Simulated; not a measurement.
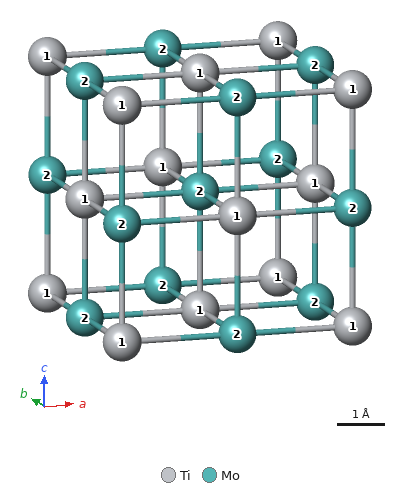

**Figure 1.** The input geometry (ball-and-stick view of the cell 4 times as large as that of the calculation, set on its symmetry axes, seen slightly off an axis; atoms are numbered from 1 in the order of the input). An atom can appear more than once, as a periodic image. Near neighbours in the periodic cell (some may lie outside the picture): Ti has 6 Mo at 2.59 Å; Mo has 6 Ti at 2.59 Å.

**Geometry relaxation, with input and output: TiMo**

TiMo (Fm-3m, 2 atoms in the cell), computed with DFT PBE, scalar-relativistic, plane waves, PAW, no spin polarisation.

The structure was made by a generator, so it may or may not be a known phase. Figures and captions count atoms from 1; the log counts them from 0 in places.

### The program's output
```
Engine: dft, x86_64-unknown-linux-gnu
Pseudopotentials: kind: paw
Pseudopotential: Ti, paw, valence charge 12, recommended cutoff 420 eV (normal), Ti.paw
Pseudopotential: Mo, paw, valence charge 14, recommended cutoff 420 eV (normal), Mo.paw
Functional definition: PBE
  parameter kappa = 0.804
  parameter beta = 0.06672455060314922
  exchange = pbe_x(kappa = kappa, mu = beta*pi^2/3)
  correlation = pbe_c(beta = beta)
Crystal: 2 atoms, lattice volume = 34.867 Å³
Basis set: ecut = 420 eV, 701 PW (Γ), exchange–correlation on 50×50×50 points (8 copies of the dense FFT grid, shifted against one another)
Bands: 17, of which v1, the nominal top of the filled ones, is band 13 counted from 1 (12 counted from 0)
Symmetry: 48 space group operations
Space group: Fm-3m (ITA 225), of the structure as read, at distance tolerance 3.3e-5 Å
k-points: 195 of 5832
Non-local potential: Ti, projectors of the file, l = 0: 3, l = 1: 2, l = 2: 3, l = 3: 1
Non-local potential: Mo, projectors of the file, l = 0: 3, l = 1: 2, l = 2: 2, l = 3: 1
PAW form: soft (Blöchl's): semilocal exchange-correlation on the pseudo side does not see the compensation charge
PAW one-centre angular grid: Ti, 590 points (default); XC on 64 Gauss nodes
PAW one-centre angular grid: Mo, 590 points (default); XC on 64 Gauss nodes
Initial density: superposition of atomic densities (neutral atoms: chi_scale 0, normalization atom), corrected by the library's trained network
Initial wavefunctions: pseudopotential atomic-orbital guess
Functional: x = pbe(κ = 0.804, μ = 0.2195149727645171), c = pbe(β = 0.06672455060314922)
SCF iter   1: F=—  HF=-7454.031505 eV  |F-HF|=—  |Δ(HF+E_count)|=         —  Δρ=5.80e-3  dr2=7.63e-3  ethr=1.77e-3  ⟨swp⟩=4.7  Hψ=13769  notcnv=0
preconditioner: auto → Kerker (q_TF=auto, 2.598 Å⁻¹)  [metal: Δε(μ)=0.004 eV  Ē_g=3.657 eV  σ=0.100 eV  W_gap=0.03  n_scr=14 (ndim 8)  ℏωp=19.9 eV  f_vac=0.000  D(μ)=2.43/eV (n_scr^D=26)]
SCF iter   2: F=—  HF=-7454.031392 eV  |F-HF|=—  |Δ(HF+E_count)|=   1.14e-4  Δρ=3.30e-3  dr2=2.47e-3  ethr=2.93e-5  ⟨swp⟩=1.9  Hψ=5268  notcnv=0
SCF iter   3: F=—  HF=-7454.030958 eV  |F-HF|=—  |Δ(HF+E_count)|=   4.33e-4  Δρ=3.95e-4  dr2=5.46e-5  ethr=9.48e-6  ⟨swp⟩=2.0  Hψ=4214  notcnv=0
SCF iter   4: F=—  HF=-7454.030957 eV  |F-HF|=—  |Δ(HF+E_count)|=   1.50e-6  Δρ=1.15e-4  dr2=4.32e-6  ethr=2.10e-7  ⟨swp⟩=2.1  Hψ=4034  notcnv=0
SCF iter   5: F=—  HF=-7454.030957 eV  |F-HF|=—  |Δ(HF+E_count)|=   2.42e-7  Δρ=3.32e-5  dr2=3.03e-7  ethr=1.66e-8  ⟨swp⟩=2.3  Hψ=4181  notcnv=0
SCF iter   6: F=-7454.030957 eV  HF=-7454.030957 eV  |F-HF|=9.71e-9  |Δ(HF+E_count)|=   4.45e-8  Δρ=7.43e-6  dr2=1.97e-8  ethr=3.85e-10  ⟨swp⟩=7.4  Hψ=18287  notcnv=0
SCF 1 converged in 6 iterations: F = -7454.030957 eV  dr2 = 1.97e-8
  greatest PAW one-centre occupation: 0.999 electrons in one spin orbital (limit 2), on the Ti atom at site 0 (counted from 0), in its partial waves of l = 0
relax step   1: F+E_penalty+E_count = -7454.03095666 eV  Δ(F+E_penalty+E_count) = +0.000e0 eV  max|allowed force component| = 3.188e-29 eV/Å  Δτ_max = 0.0000 Å  P = +0.313 GPa  Ω = 34.867 Å³  (6 SCF iters, dr2 threshold 1.00e-7 eV, accepted)
Crystal: 2 atoms, lattice volume = 34.983 Å³
Initial density: handed on by an earlier stage of this run
Initial wavefunctions: those handed on with the density
iter 1 solved again at ethr=8.19e-7 eV; its pass at ethr=3.10e-3 eV (dr2=2.13e-4 eV) is discarded
SCF iter   1: F=—  HF=-7454.031015 eV  |F-HF|=—  |Δ(HF+E_count)|=         —  Δρ=5.79e-4  dr2=2.03e-4  ethr=8.19e-7  ⟨swp⟩=2.0  Hψ=18381  notcnv=0
preconditioner: auto → Kerker (q_TF=auto, 2.597 Å⁻¹)  [metal: Δε(μ)=0.011 eV  Ē_g=3.656 eV  σ=0.100 eV  W_gap=0.06  n_scr=14 (ndim 8)  ℏωp=19.9 eV  f_vac=0.000  D(μ)=2.44/eV (n_scr^D=26)]
SCF iter   2: F=—  HF=-7454.031002 eV  |F-HF|=—  |Δ(HF+E_count)|=   1.35e-5  Δρ=2.68e-4  dr2=4.57e-5  ethr=7.82e-7  ⟨swp⟩=1.0  Hψ=3318  notcnv=0
SCF iter   3: F=—  HF=-7454.031002 eV  |F-HF|=—  |Δ(HF+E_count)|=   2.71e-9  Δρ=3.05e-5  dr2=3.39e-7  ethr=1.76e-7  ⟨swp⟩=1.9  Hψ=3813  notcnv=0
iter 4 did not close the SCF: its close was put off for the readings that it lacked (scf_convergence_deferred on its scf_iter line)
SCF iter   4: F=-7454.031002 eV  HF=-7454.031002 eV  |F-HF|=9.54e-10  |Δ(HF+E_count)|=   5.01e-9  Δρ=6.01e-6  dr2=7.50e-9  ethr=1.30e-9  ⟨swp⟩=2.2  Hψ=4432  notcnv=0
iter 5 did not close the SCF: its close was put off for the readings that it lacked (scf_convergence_deferred on its scf_iter line)
SCF iter   5: F=-7454.031002 eV  HF=-7454.031002 eV  |F-HF|=2.40e-10  |Δ(HF+E_count)|=  8.81e-10  Δρ=1.51e-6  dr2=7.68e-10  ethr=2.88e-11  ⟨swp⟩=2.0  Hψ=4946  notcnv=0
SCF iter   6: F=-7454.031002 eV  HF=-7454.031002 eV  |F-HF|=7.28e-12  |Δ(HF+E_count)|=  1.27e-10  Δρ=2.55e-7  dr2=2.29e-11  ethr=2.95e-12  ⟨swp⟩=4.1  Hψ=14896  notcnv=0
SCF 2 converged in 6 iterations: F = -7454.031002 eV  dr2 = 2.29e-11
relax step   2: F+E_penalty+E_count = -7454.03100193 eV  Δ(F+E_penalty+E_count) = -4.528e-5 eV  max|allowed force component| = 1.133e-28 eV/Å  Δτ_max = 0.0000 Å  P = -0.122 GPa  Ω = 34.983 Å³  energy of the carried Pulay correction = -2.316e-5 eV  (6 SCF iters, dr2 threshold 2.00e-7 eV, accepted)
Crystal: 2 atoms, lattice volume = 34.950 Å³
iter 1 solved again at ethr=6.53e-8 eV; its pass at ethr=3.10e-3 eV (dr2=1.70e-5 eV) is discarded
SCF iter   1: F=—  HF=-7454.031016 eV  |F-HF|=—  |Δ(HF+E_count)|=         —  Δρ=1.64e-4  dr2=1.62e-5  ethr=6.53e-8  ⟨swp⟩=2.0  Hψ=18380  notcnv=0
preconditioner: auto → Kerker (q_TF=auto, 2.597 Å⁻¹)  [metal: Δε(μ)=0.012 eV  Ē_g=3.657 eV  σ=0.100 eV  W_gap=0.07  n_scr=14 (ndim 8)  ℏωp=19.9 eV  f_vac=0.000  D(μ)=2.44/eV (n_scr^D=26)]
SCF iter   2: F=—  HF=-7454.031021 eV  |F-HF|=—  |Δ(HF+E_count)|=   5.12e-6  Δρ=7.57e-5  dr2=3.64e-6  ethr=6.24e-8  ⟨swp⟩=1.0  Hψ=3318  notcnv=0
iter 3 did not close the SCF: its close was put off for the readings that it lacked (scf_convergence_deferred on its scf_iter line)
SCF iter   3: F=-7454.031021 eV  HF=-7454.031021 eV  |F-HF|=1.33e-8  |Δ(HF+E_count)|=   3.50e-7  Δρ=8.58e-6  dr2=2.72e-8  ethr=1.40e-8  ⟨swp⟩=1.9  Hψ=3814  notcnv=0
iter 4 did not close the SCF: its close was put off for the readings that it lacked (scf_convergence_deferred on its scf_iter line)
SCF iter   4: F=-7454.031021 eV  HF=-7454.031021 eV  |F-HF|=7.09e-11  |Δ(HF+E_count)|=  2.70e-10  Δρ=1.69e-6  dr2=5.84e-10  ethr=1.05e-10  ⟨swp⟩=2.2  Hψ=4438  notcnv=0
iter 5 did not close the SCF: its close was put off for the readings that it lacked (scf_convergence_deferred on its scf_iter line)
SCF iter   5: F=-7454.031021 eV  HF=-7454.031021 eV  |F-HF|=1.82e-11  |Δ(HF+E_count)|=  6.82e-11  Δρ=4.25e-7  dr2=6.04e-11  ethr=2.25e-12  ⟨swp⟩=2.0  Hψ=4964  notcnv=0
SCF iter   6: F=-7454.031021 eV  HF=-7454.031021 eV  |F-HF|=1.82e-12  |Δ(HF+E_count)|=  1.18e-11  Δρ=7.32e-8  dr2=1.94e-12  ethr=1.00e-12  ⟨swp⟩=3.9  Hψ=13104  notcnv=0
SCF 3 converged in 6 iterations: F = -7454.031021 eV  dr2 = 1.94e-12
relax step   3: F+E_penalty+E_count = -7454.03102083 eV  Δ(F+E_penalty+E_count) = -1.890e-5 eV  max|allowed force component| = 2.459e-29 eV/Å  Δτ_max = 0.0000 Å  P = -0.000 GPa  Ω = 34.950 Å³  energy of the carried Pulay correction = -1.666e-5 eV  (6 SCF iters, accepted)
Initial wavefunctions: pseudopotential atomic-orbital guess (no wavefunctions were taken with the density)
iter 1 solved again at ethr=1.34e-8 eV; its pass at ethr=3.10e-3 eV (dr2=3.49e-6 eV) is discarded
SCF iter   1: F=—  HF=-7454.031029 eV  |F-HF|=—  |Δ(HF+E_count)|=         —  Δρ=3.66e-6  dr2=6.97e-10  ethr=1.34e-8  ⟨swp⟩=3.2  Hψ=24131  notcnv=0
preconditioner: auto → Kerker (q_TF=auto, 2.597 Å⁻¹)  [metal: Δε(μ)=0.013 eV  Ē_g=3.658 eV  σ=0.100 eV  W_gap=0.07  n_scr=14 (ndim 8)  ℏωp=19.9 eV  f_vac=0.000  D(μ)=2.44/eV (n_scr^D=26)]
SCF iter   2: F=—  HF=-7454.031035 eV  |F-HF|=—  |Δ(HF+E_count)|=   6.72e-6  Δρ=1.87e-6  dr2=1.92e-10  ethr=2.68e-12  ⟨swp⟩=2.8  Hψ=6314  notcnv=0
iter 3 did not close the SCF: its close was put off for the readings that it lacked (scf_convergence_deferred on its scf_iter line)
SCF iter   3: F=-7454.031035 eV  HF=-7454.031035 eV  |F-HF|=5.46e-12  |Δ(HF+E_count)|=  1.05e-10  Δρ=3.76e-7  dr2=7.04e-12  ethr=1.00e-12  ⟨swp⟩=2.8  Hψ=5716  notcnv=0
iter 4 did not close the SCF: its close was put off for the readings that it lacked (scf_convergence_deferred on its scf_iter line)
SCF iter   4: F=-7454.031035 eV  HF=-7454.031035 eV  |F-HF|=3.64e-12  |Δ(HF+E_count)|=  5.46e-12  Δρ=4.83e-8  dr2=7.78e-13  ethr=1.00e-12  ⟨swp⟩=1.0  Hψ=3315  notcnv=0
iter 5 did not close the SCF: its close was put off for the readings that it lacked (scf_convergence_deferred on its scf_iter line)
SCF iter   5: F=-7454.031035 eV  HF=-7454.031035 eV  |F-HF|=0.00e0  |Δ(HF+E_count)|=    0.00e0  Δρ=1.19e-8  dr2=5.41e-14  ethr=1.00e-12  ⟨swp⟩=1.0  Hψ=3315  notcnv=0
iter 6 did not close the SCF: its close was put off for the readings that it lacked (scf_convergence_deferred on its scf_iter line)
SCF iter   6: F=-7454.031035 eV  HF=-7454.031035 eV  |F-HF|=0.00e0  |Δ(HF+E_count)|=  9.09e-13  Δρ=1.27e-9  dr2=5.22e-16  ethr=1.00e-12  ⟨swp⟩=1.0  Hψ=3315  notcnv=0
SCF iter   7: F=-7454.031035 eV  HF=-7454.031035 eV  |F-HF|=1.82e-12  |Δ(HF+E_count)|=  9.09e-13  Δρ=2.54e-10  dr2=1.26e-17  ethr=1.00e-12  ⟨swp⟩=1.9  Hψ=7615  notcnv=0
SCF 4 converged in 7 iterations: F = -7454.031035 eV  dr2 = 1.26e-17
relax step   4: F+E_penalty+E_count = -7454.03103530 eV  Δ(F+E_penalty+E_count) = -1.447e-5 eV  max|allowed force component| = 2.202e-29 eV/Å  Δτ_max = 0.0000 Å  P = -0.001 GPa  Ω = 34.950 Å³  stress off target by 8.17e-4 GPa  SCF on the basis re-selected at this cell (its energy is not comparable with the rows above)  (7 SCF iters)
```

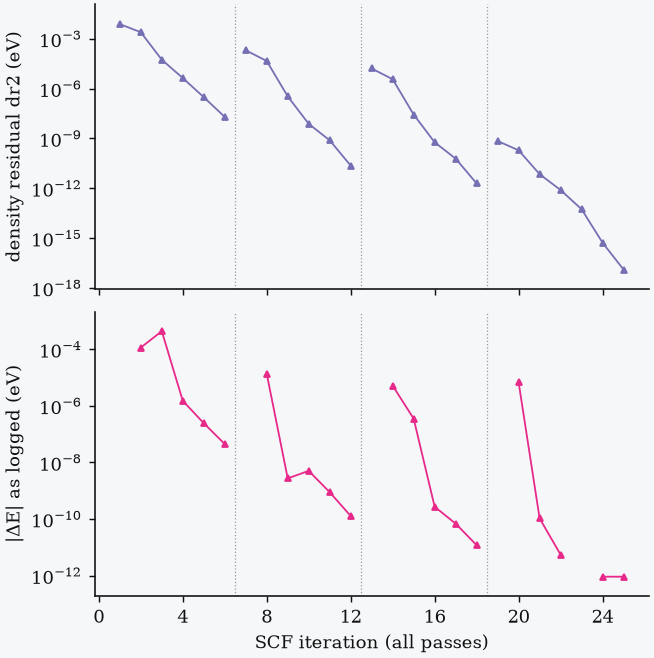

**Figure 2.** Convergence of the self-consistent field: density residual dr2 and size of the energy change against the SCF iteration. The dotted lines part the SCF passes of the relaxation: geometry steps, rejected trials and re-solves on a re-selected basis. The passes take 6, 6, 6 and 7 iterations.

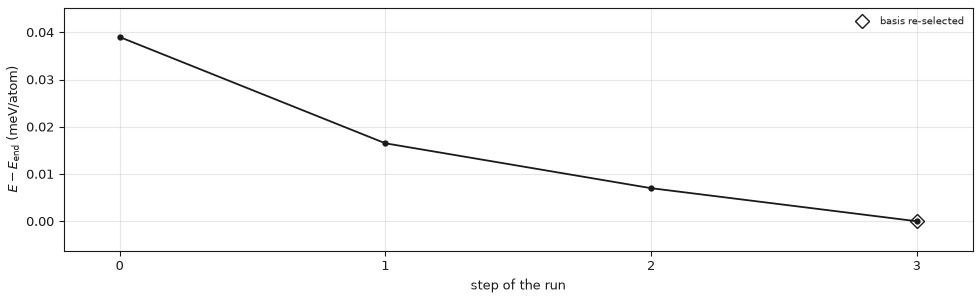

**Figure 3.** Progress of the relaxation, step by step (the first geometry is step 0 here and step 1 in the log). After 2 geometry steps the energy has fallen by next to nothing (0.0 meV per atom). All forces vanish by symmetry, so only the cell relaxes. The pressure goes from 0.31 to 0.00 GPa. The atoms keep their places relative to the cell (all moves are under 0.005 Å). A last SCF at the same geometry on a re-selected plane-wave basis shifts the energy by next to nothing (0.0 meV per atom).

```
basis re-selected at this cell: Δ(F+E_penalty+E_count) = -1.447e-5 eV, ΔP = -0.000 GPa vs the last step (what re-selecting the basis moved, of the pressure what is left beyond the Pulay correction that the steps carried, after the strain that the cell walked since its last selection, with what the two solves' SCF thresholds leave and, on support functions, any second-order correction that the steps lacked; it is no measure of the basis error at this ecutwfc). This SCF's stress stands 8.17e-4 GPa from its target on what of the cell is left free (relax.cell.stress_tol is 5.00e-2 GPa) and its largest allowed force component is 2.20e-29 eV/Å (relax.f_tol is 1.00e-2 eV/Å): within both
SCF converged after 7 iterations
Free energy (F): -7454.031035 eV
Harris-Foulkes:  -7454.031035 eV  (|F-HF|=1.82e-12)
Internal energy: -7454.018845 eV  (E = F + TS)
E sigma→0 (E₀):  -7454.024940 eV
Entropy (-TS):   -0.012190 eV (-6.095 meV/atom)
Fermi energy:    15.542834 eV
--- Per-component energies (eV) ---
  E_band       = -251.731759
  E_kinetic    = 716.597323
  E_local      = -1792.529249  (includes V_loc(G=0)·N_el)
  E_nonlocal   = 154.831000
  E_hartree    = 668.531568
  E_xc         = -280.366798
  E_vxc        = -350.180184  (∫ρ·V_xc dr)
  E_paw        = -4250.635266  (= ΣΔE_a)
  E_vpaw       = -317.513955  (= ΣTr[D̂ρ^β])
  E_aug_tail   = 0.000171  (compensation charges beyond the density's cutoff)
  E_ewald      = -2670.447594
  E_smearing   = -0.012190  (= −TS)
  E_closure    = -0.000000  (closes the sum)
  Σ components = -7454.031035   (vs F -7454.031035, Δ=0.00e0)
--- Forces (eV/Å), atoms counted from 1 ---
  atom   1  Ti    -0.00000000     0.00000000    -0.00000000
  atom   2  Mo     0.00000000    -0.00000000     0.00000000
  max |Σ_I F_I| component: 4.01e-29 eV/Å
--- Stress (GPa, compression-positive) ---
       -0.000817      -0.000000       0.000000
       -0.000000      -0.000817      -0.000000
        0.000000      -0.000000      -0.000817
  P = ⅓ Tr σ = -0.0008 GPa (-0.008 kbar)
--- Band table (eV; the first three rows and the last of 195) ---
  k-point 0: bands = ["-44.7871", "-40.8704", "-18.9819", "-18.9819", "-18.9819", "-17.0624", "-17.0624", "-17.0624", "9.5953", "12.9385", "12.9385", "13.1511", "13.1511", "13.1511", "19.6670", "19.6670", "19.6670"]
  k-point 1: bands = ["-44.7865", "-40.8709", "-18.9815", "-18.9797", "-18.9797", "-17.0677", "-17.0663", "-17.0663", "9.6631", "12.9770", "12.9770", "13.1416", "13.1939", "13.1939", "19.6087", "19.6256", "19.6256"]
  k-point 2: bands = ["-44.7847", "-40.8721", "-18.9806", "-18.9736", "-18.9736", "-17.0831", "-17.0778", "-17.0778", "9.8636", "13.0901", "13.0901", "13.1177", "13.3229", "13.3229", "19.4412", "19.5011", "19.5011"]
  k-point 194: bands = ["-44.7637", "-40.8817", "-19.1608", "-19.1378", "-18.9282", "-17.2016", "-16.9934", "-16.9841", "12.6979", "13.2854", "13.4623", "14.3785", "15.4482", "16.9027", "16.9705", "17.7747", "18.5387"]
--- Relaxed structure (3 steps of the walk, 3 accepted, 1 SCFs on fresh bases) ---
  F+E_penalty+E_count = -7454.03103530 eV   max|allowed force component| = 2.202e-29 eV/Å   (the final SCF, on the basis selected at the relaxed cell)
  cell:  # Å, volume = 34.9500 Å³
    - [-1.7833802115134566e-34, 2.5950112177498363, 2.5950112177498363]
    - [2.5950112177498363, 1.9107645123358464e-35, 2.5950112177498363]
    - [2.5950112177498363, 2.5950112177498363, -1.9744566627470413e-34]
  atoms:
    - { symbol: Ti, position: [1.9342601530469914e-37, -1.5715863747852027e-37, -1.5715863747852027e-37] }
    - { symbol: Mo, position: [0.5, 0.5, 0.5] }
```

### Trajectory as extended XYZ (Å, eV, eV/Å), 4 frames, from step=1 to step=4
```
2
Lattice="0.0000 2.5930 2.5930 2.5930 0.0000 2.5930 2.5930 2.5930 0.0000" Properties=species:S:1:pos:R:3:forces:R:3 step=1 energy=-7454.03096 pressure_GPa=0.31
Ti    0.0000    0.0000    0.0000    0.0000   0.0000   0.0000
Mo    2.5930    2.5930    2.5930    0.0000   0.0000   0.0000
2
Lattice="0.0000 2.5958 2.5958 2.5958 0.0000 2.5958 2.5958 2.5958 0.0000" Properties=species:S:1:pos:R:3:forces:R:3 step=2 energy=-7454.03100 pressure_GPa=-0.12
Ti    0.0000    0.0000    0.0000    0.0000   0.0000   0.0000
Mo    2.5958    2.5958    2.5958    0.0000   0.0000   0.0000
2
Lattice="0.0000 2.5950 2.5950 2.5950 0.0000 2.5950 2.5950 2.5950 0.0000" Properties=species:S:1:pos:R:3:forces:R:3 step=3 energy=-7454.03102 pressure_GPa=-0.00
Ti    0.0000    0.0000    0.0000    0.0000   0.0000   0.0000
Mo    2.5950    2.5950    2.5950    0.0000   0.0000   0.0000
2
Lattice="0.0000 2.5950 2.5950 2.5950 0.0000 2.5950 2.5950 2.5950 0.0000" Properties=species:S:1:pos:R:3:forces:R:3 step=4 energy=-7454.03103 pressure_GPa=-0.00
Ti    0.0000    0.0000    0.0000    0.0000   0.0000   0.0000
Mo    2.5950    2.5950    2.5950    0.0000   0.0000   0.0000
```

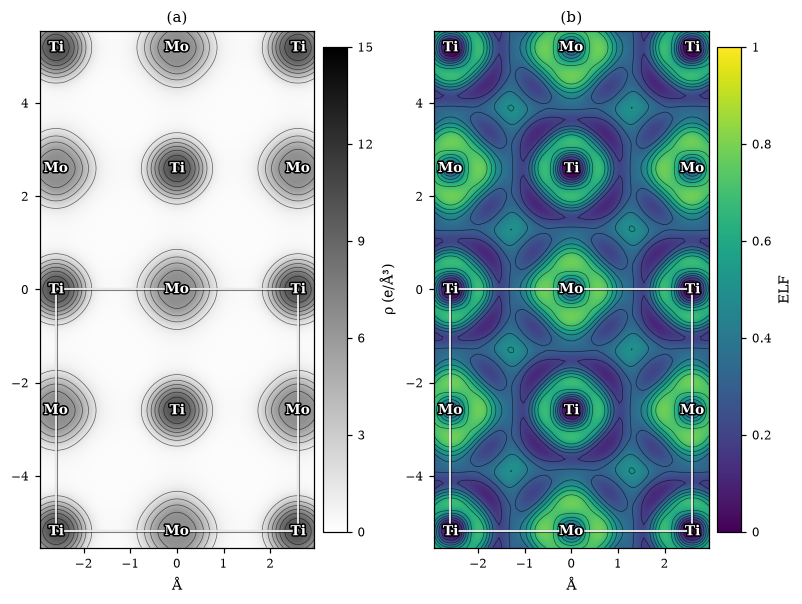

**Figure 4.** (a) valence electron density; (b) electron localisation function on the (100) plane of the conventional cell. The section cuts through Ti and Mo sites. Ti–Mo (2.60 Å): the density is about 0.39 e/Å³ at the midpoint; the ELF is about 0.30 at the midpoint; no shared electron pair. Away from the nuclei the density in this plane falls to 0.18 e/Å³ at its lowest. The strong features right at Ti and Mo lie inside the PAW spheres (semicore, d or f shells) and say nothing about bonding. The fields are those of the smooth PAW valence density.

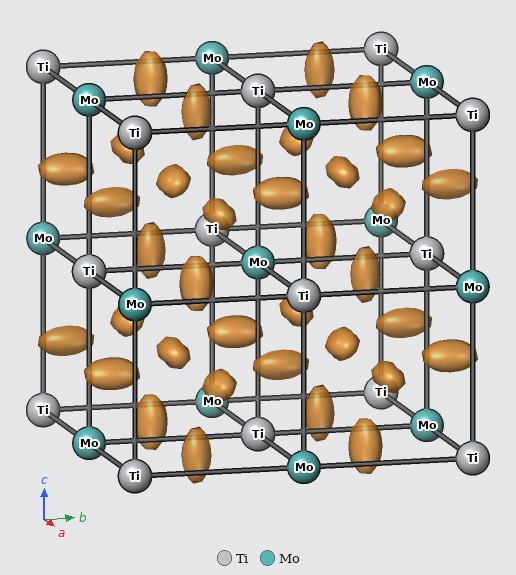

**Figure 5.** Isosurface of the electron localisation function at 0.45 (orange), seen slightly off an axis. Core shells and regions of very low density are left out. Sticks mark near contacts. The outline is the cell set on symmetry axes. Along the contacts the grid gives the following. Ti–Mo (2.60 Å): the ELF is about 0.30 at the midpoint (no localised pair between them).

This output came from the following input.

### Input file
```yaml
crystal:
  lattice:
    - [0.0, 2.5929513962, 2.5929513962]
    - [2.5929513962, 0.0, 2.5929513962]
    - [2.5929513962, 2.5929513962, 0.0]
  atoms:
    - { symbol: Ti, position: [0.0, 0.0, 0.0] }
    - { symbol: Mo, position: [0.5, 0.5, 0.5] }
basis:
  ecutwfc: 420
kpoints:
  mp_grid: { grid: [18, 18, 18] }
hamiltonian:
  xc: pbe
scf:
  occupations: { method: gaussian, width: 0.1 }
output:
  forces: true
  stress: true
  eigenvalues: true
  write_density: true
  write_potential: true
  elf: true
  volumetric_format: npy
relax:
  adjacent_minimum: "off"
  f_tol: 0.01
  max_steps: 80
  cell: { stress_tol: 0.05 }
```

Launched with:
```bash
dft run input.yaml --threads 1 --pin off --max-ram 2560MiB --backend cpu --events-out ev --progress --plain --runs-dir out
```

### Key numbers

| quantity | value |
| --- | --- |
| outcome | converged |
| space group (tolerance 0.01 Å) | Fm-3m (225) |
| electrons treated | 26 |
| free energy | −7454.0310 eV |
| Fermi energy | 15.543 eV |
| gap on the k-point mesh | none (metallic) |
| pressure | 0.00 GPa |
| final volume | 34.95 Å³ |
| largest force (length of the vector) at the end | under 0.001 eV/Å |
| final cell | a = 3.670 Å, b = 3.670 Å, c = 3.670 Å, α = 60.00°, β = 60.00°, γ = 60.00° |
| hardware | 1 thread of Intel Xeon @ 2.70GHz, 189 GiB of memory available, shared host |
| wall time | 25 s |
| peak memory | 0.45 GiB |
